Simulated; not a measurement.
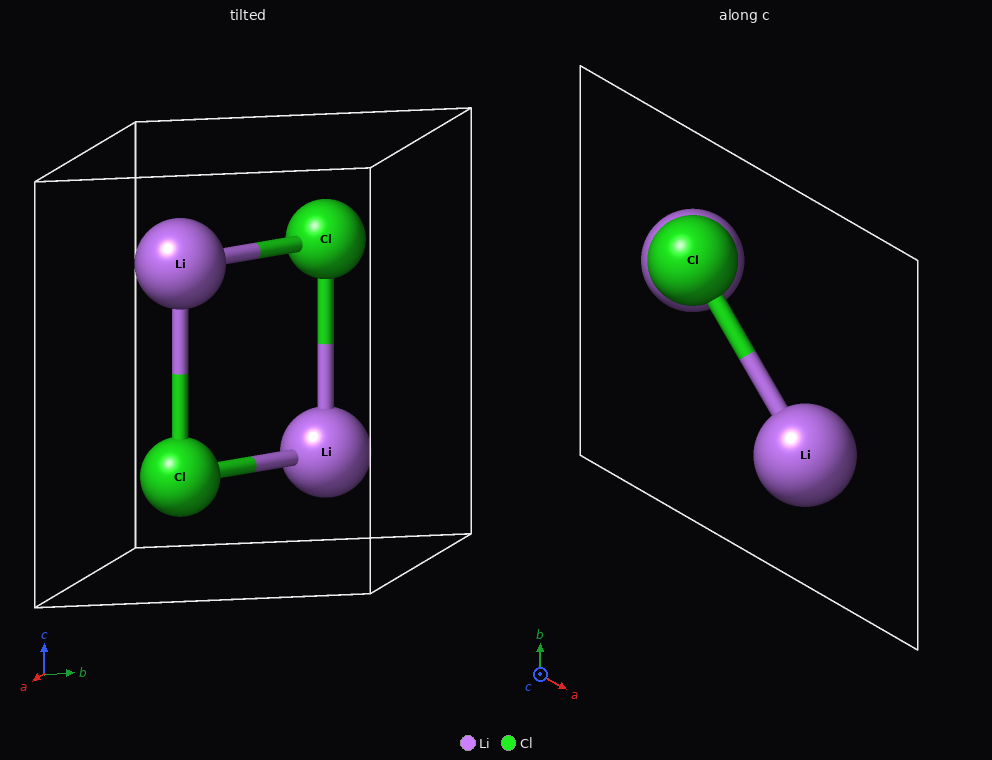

The image is a ball-and-stick drawing of a crystal, viewed slightly off an axis and along the c axis. The parallelepiped is the simulation cell.

Input deck:
```yaml
crystal:
  lattice:
    - [4.1618736597, 0.0, 0.0]
    - [-2.0809368298, 3.6042883166, 0.0]
    - [0.0, 0.0, 5.2325457839]
  atoms:
    - { symbol: Li, position: [0.3333333333, 0.6666666667, 0.25] }
    - { symbol: Li, position: [0.6666666667, 0.3333333333, 0.75] }
    - { symbol: Cl, position: [0.6666666667, 0.3333333333, 0.25] }
    - { symbol: Cl, position: [0.3333333333, 0.6666666667, 0.75] }
kpoints:
  mp_grid: { grid: [6, 6, 4] }
hamiltonian:
  xc: pbe
scf:
  occupations: { method: fixed }
gw:
  n_empty_bands: 234
  ecut_chi: 120
  qp_bands: [v2, c2]
  qp_kpoints: band_edges
  screening: { model: contour_deformation }
```

Electronic-structure method: G0W0 on PBE, plane waves, PAW. Parameters: E_cut = 420 eV, a 6×6×4 mesh of k-points, no spin polarisation.

What is the band gap, if any?

An insulator with a GW gap of 8.10 eV on the k-mesh; by the Kohn–Sham levels that the GW step starts from, with a gap of 5.65 eV, direct.

The structure was taken from a structure type filled with these elements by a generator (whether the compound takes this form wasn't checked). Earlier steps of the study may have refined or changed the cell and positions. The program was used for an electronic-structure calculation on it.

The run behind this (4 atoms in its input) took 4.7 min of wall time on 2 threads (processor not recorded). The program was a development build.
